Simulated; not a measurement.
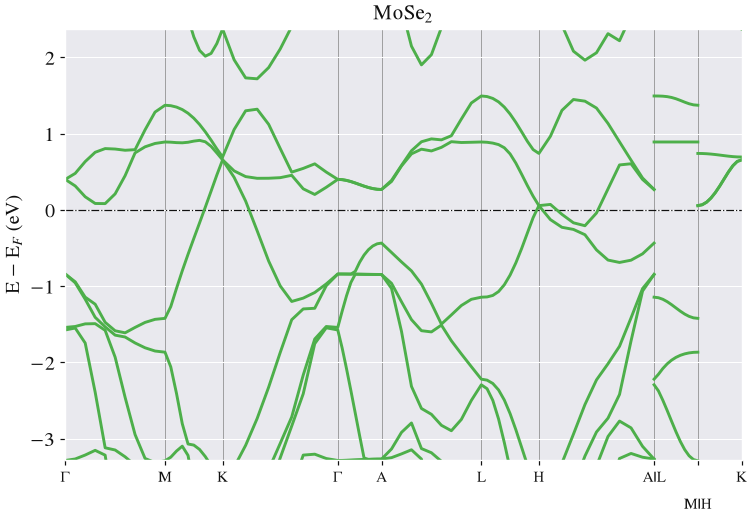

Band structure. Energies are counted from the Fermi level.

> Which Bravais lattice do the labels of the path belong to?

A hexagonal (primitive) lattice: the path Γ–M–K–Γ–A–L–H–A|L–M|H–K runs through the special points of its Brillouin zone.

System: MoSe$_{2}$, space group P-3m1, 3 atoms in the cell, 1T (CdI2) bulk type.

```cif
data_structure
_symmetry_space_group_name_H-M 'P 1'
_symmetry_Int_Tables_number 1
_cell_length_a 3.3029
_cell_length_b 3.3029
_cell_length_c 6.5201
_cell_angle_alpha 90.000
_cell_angle_beta 90.000
_cell_angle_gamma 120.000
_cell_volume 61.60
loop_
_atom_site_label
_atom_site_type_symbol
_atom_site_fract_x
_atom_site_fract_y
_atom_site_fract_z
_atom_site_occupancy
Mo1 Mo 0.00000 0.00000 0.00000 1
Se1 Se 0.33333 0.66667 0.25842 1
Se2 Se 0.66667 0.33333 0.74158 1
```

Method: DFT, PBE, plane waves, PAW, no spin polarisation, 12×12×4 k mesh, 420 eV cutoff, Fermi-Dirac smearing of 0.02 eV.

> Metal, semiconductor or insulator?

A metal: 2 bands cross the Fermi level along this path.

> Which levels at A lie nearest to the Fermi level?

At A the nearest levels lie 0.44 eV below and 0.27 eV above the Fermi level.

> By band count a gap could open at this filling. What closes it?

The last band that the electron count would fill rises to 0.65 eV above the Fermi level at K, leaving holes there, and the next band dips to 0.21 eV below it between H and A, holding electrons: an overlap of 0.86 eV.

Cost: the PBE band structure behind this (3 atoms in its input) took 3.3 s (wall time) on 2 threads of Arm Neoverse V2, with a peak memory of 0.39 GiB. Launch command: `dft run input.yaml --threads 2 --pin off --max-ram 2211MiB --backend cpu --events-out ev --progress --plain --runs-dir out`. The host was shared, and the program was a development build.
